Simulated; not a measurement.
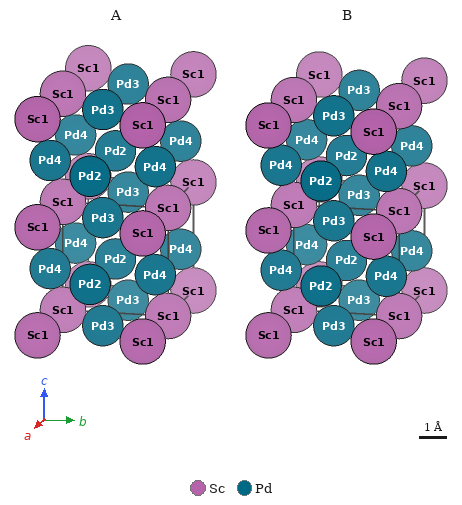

Two geometries of crystalline ScPd$_{3}$ (built on the AuCu3 type): one is the relaxed structure, the other was perturbed away from it. The picture is a spheres-only view of the cell of the calculation, repeated 2 × 1 × 2 with one cell outlined, seen slightly off an axis.

The calculation used an electronic-structure code, DFT PBE, scalar-relativistic, plane waves, PAW. Set-up: plane-wave cutoff 420 eV; k-point mesh 8 × 8 × 8; occupations gaussian; smearing width 0.05 eV; no spin polarisation.

Question: Which is the distorted one, and what does the distortion cost?

Answer: Structure A is the perturbed one. The cell is strained by +3.0 % along c and none across it (volume +3.0 %), the atoms keeping their fractional coordinates. No relaxation follows. Energy change: +8.7 meV per atom. The pressure goes from 0.0 to −4.0 GPa. The principal stresses (compression positive) are −5.6 GPa along c and −3.2 GPa across it. All forces vanish by symmetry. Some distances before and after: Pd–Sc 2.833 → 2.833 to 2.876 Å, Pd–Pd 2.833 → 2.833 to 2.876 Å. The space group (tolerance 0.01 Å) goes from Pm-3m (No. 221) to P4/mmm (No. 123).

Of two timed runs behind this (PBE single point; inputs of 4 atoms), the shorter took 2 s of wall time and the longer 3.9 s, on 2 threads of Arm Neoverse V1. Launch command: `dft run input.yaml --threads 2 --pin off --max-ram 2662MiB --backend cpu --events-out ev --progress --plain --runs-dir out`. The hosts were shared, so the times are rough. The program was a development build.
